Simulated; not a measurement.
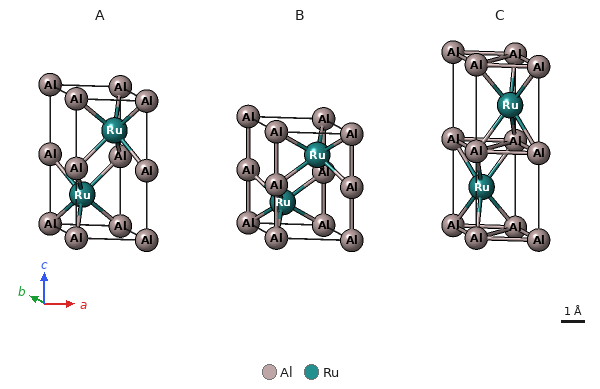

3 geometries from one relaxation of a crystal of AlRu (built on the nickel arsenide_194 type) (coarse preliminary run), in shuffled order. Style: ball-and-stick. Shown: the cell of the calculation, slightly off an axis.

Case: nickel arsenide type (P6_3/mmc, No. 194).

Method: DFT PBE, scalar-relativistic, plane waves, PAW. (plane-wave cutoff 420 eV; k-point mesh 6 × 6 × 4; occupations gaussian; smearing width 0.1 eV; no spin polarisation; cell and atoms relaxed; force threshold 0.04 eV/Å; at most 70 steps)

**Order the frames from highest to lowest energy.**

B, A, C. They are steps 0, 8, 25, at +798 meV per atom, +373 meV per atom relative to the last. The atoms keep their places relative to the cell (all moves are under 0.005 Å). Cell: a = b 3.454 → 2.849 Å (−17.5 %), c 4.935 → 8.049 Å (+63.1 %). Volume +11.0 %. Some distances before and after: Al–Al 2.467 → 4.024 Å, Ru–Ru 3.454 → 2.849 Å, Al–Al 3.454 → 2.849 Å, Al–Ru 2.345 → 2.599 Å. Bond angles that change, for instance: Al–Ru–Al 63.5° → 101.5°, Ru–Al–Ru 85.1° → 113.5°, Ru–Al–Ru 94.9° → 66.5°. The space group stays P6_3/mmc (No. 194). After 21 accepted moves (25 points after the start) the energy has fallen by 798 meV per atom. All forces vanish by symmetry, so only the cell relaxes. Pressure: 46.40 GPa at the start and −0.09 GPa at the end. The line search rejected the trial step at point 9 of the run, counted from 0. The SCF was repeated 3 times at an unchanged geometry on a basis and grid sized afresh for the cell, which shifted the energy by 101 meV per atom at most.

Run time: the PBE cell relaxation behind this (4 atoms in its input) needed 21 s of wall time on one thread of Intel Xeon 6975P-C (Granite Rapids), with a peak memory of 0.36 GiB. Command: `dft run input.yaml --threads 1 --pin off --max-ram 2560MiB --backend cpu --events-out ev --progress --plain --runs-dir out`. The host was shared, so the time is rough. The program was a development build.
